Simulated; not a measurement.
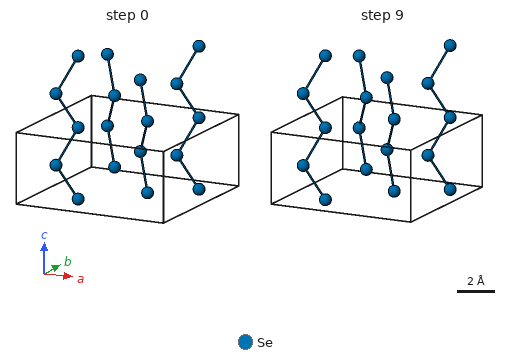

The structure of a crystal of Se (a generated structure, set up in P4_32_12) before (left) and after (right) a relaxation, at one scale.

A ball-and-stick model of the cell of the calculation, repeated 1 × 1 × 2 with one cell outlined, seen from a free direction.

Method: DFT PBE, scalar-relativistic, plane waves, PAW. Settings: plane-wave cutoff 420 eV; k-point mesh 4 × 4 × 10; occupations gaussian; smearing width 0.1 eV; no spin polarisation; cell and atoms relaxed; force threshold 0.01 eV/Å; at most 80 steps.

Q: Summarise the run.

A: The largest moves relative to the cell, 0.33 Å, are those of Se atoms. The volume changes by −9.5 %, with a = b 9.058 → 8.586 Å (−5.2 %), c 4.045 → 4.073 Å (+0.7 %). Among the contacts that change: Se–Se 2.391 → 2.404 Å. The space group stays P4_32_12 (No. 96). The energy falls by 3.0 meV per atom in 8 accepted moves (9 points after the start). The largest force component goes from 0.07 to 0.0012 eV/Å. The pressure goes from 0.12 to −0.01 GPa. The SCF was repeated once at an unchanged geometry on a basis and grid sized afresh for the cell, which shifted the energy by 0.1 meV per atom at most. The run took 19 min on 1 thread of Arm Neoverse V1, with other jobs on the host, peak memory 1 GiB.
